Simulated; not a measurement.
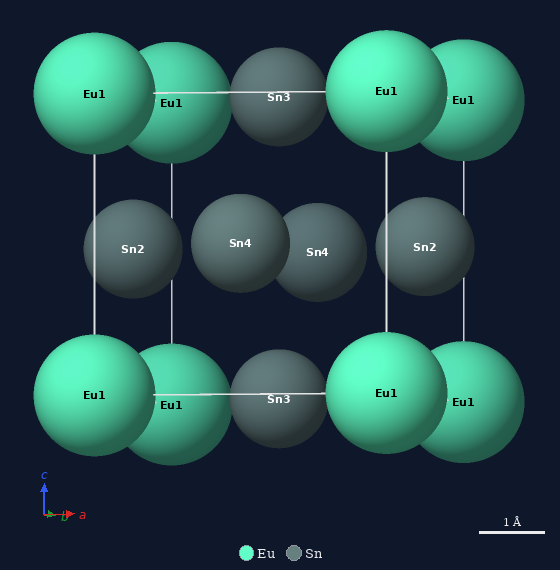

Reference structure: crystalline EuSn3 (built on the AuCu3 type). The picture is a spheres-only view of the cell of the calculation, seen from a free direction.

The calculation used DFT PBEsol, scalar-relativistic, plane waves, PAW. (plane-wave cutoff 420 eV; k-point mesh 6 × 6 × 6; occupations gaussian; smearing width 0.05 eV; collinear spin)

Change: The cell is strained by +0.5 % along [1 1 0], −0.5 % along [1 −1 0], none along the third axis (volume 0.0 %), the atoms keeping their fractional coordinates. No relaxation follows.

Predict the response.

Some distances before and after: Sn–Sn 3.309 → 3.292 to 3.326 Å, Eu–Sn 3.309 → 3.292 to 3.326 Å. The space group (tolerance 0.01 Å) goes from Pm-3m (No. 221) to Cmmm (No. 65). The energy changes by less than 1 meV per atom. Pressure: 0.1 GPa before, 0.1 GPa after. The principal stresses (compression positive) are 0.5 GPa along [1 −1 0], 0.1 GPa along c, −0.3 GPa along [1 1 0]. All forces vanish by symmetry. The absolute magnetisation stays at 6.91 μB per cell.

Limits of the set-up: 4f states are treated without a Hubbard U.

Timing: of two timed runs behind this (PBEsol single point; inputs of 4 atoms), the shorter took 8.5 s of wall time and the longer 19 s, on 4 threads (processor not recorded). The program was a development build.
